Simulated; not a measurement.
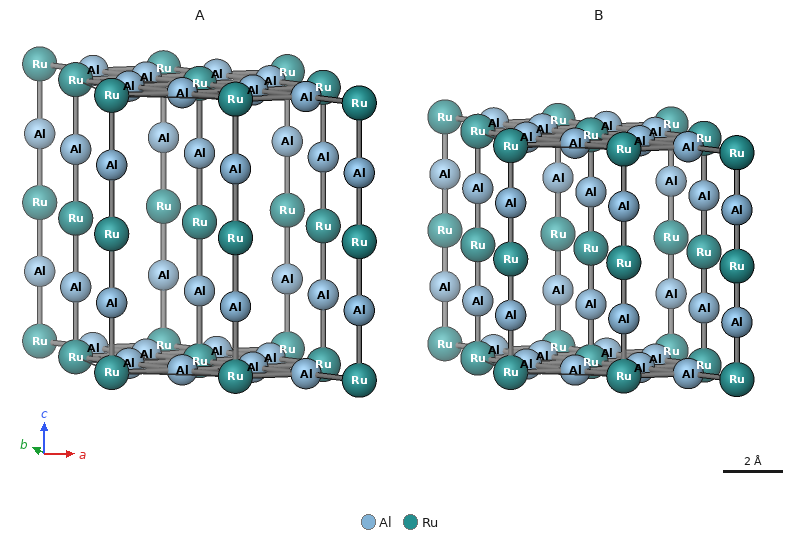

Two geometries of solid Al$_{2}$Ru (a generated structure, set up in P6/mmm) (coarse preliminary run), drawn at one scale. One is the start of a relaxation, the other its converged end. The picture is a ball-and-stick view of the cell of the calculation, repeated 2 × 2 × 1 with one cell outlined, seen slightly off an axis.

Theory: DFT PBE, scalar-relativistic, plane waves, PAW. Settings: plane-wave cutoff 420 eV; k-point mesh 6 × 6 × 2; occupations gaussian; smearing width 0.1 eV; no spin polarisation; cell and atoms relaxed; force threshold 0.04 eV/Å; at most 70 steps.

Which of the two is the end point?

Answer. Structure A is the relaxed one. The energy falls by 1187 meV per atom in 7 accepted moves (9 points after the start). Largest force component: 0.72 eV/Å at the start, 0.008 eV/Å at the end. The pressure goes from 53.37 to −0.02 GPa. The SCF was repeated twice at an unchanged geometry on a basis and grid sized afresh for the cell, which shifted the energy by 30.5 meV per atom at most. The largest moves relative to the cell, 0.004 Å, are those of Al atoms. Ru stays in place. The volume changes by +46.4 %, with a = b 3.971 → 4.347 Å (+9.5 %), c 7.807 → 9.538 Å (+22.2 %). Some distances before and after: Al–Ru 1.935 → 2.368 Å, Al–Ru 1.969 → 2.401 Å, Al–Al 2.293 → 2.510 Å, Al–Ru 2.293 → 2.510 Å. The space group stays P6/mmm (No. 191). The run took 31 s on 1 thread of Intel(R) Xeon(R) Platinum 8259CL CPU @ 2.50GHz (Skylake/Cascade Lake), on a shared host, peak memory 0.46 GiB.

Limits of the set-up: the k-point mesh may be coarse for a cell with partly filled bands.
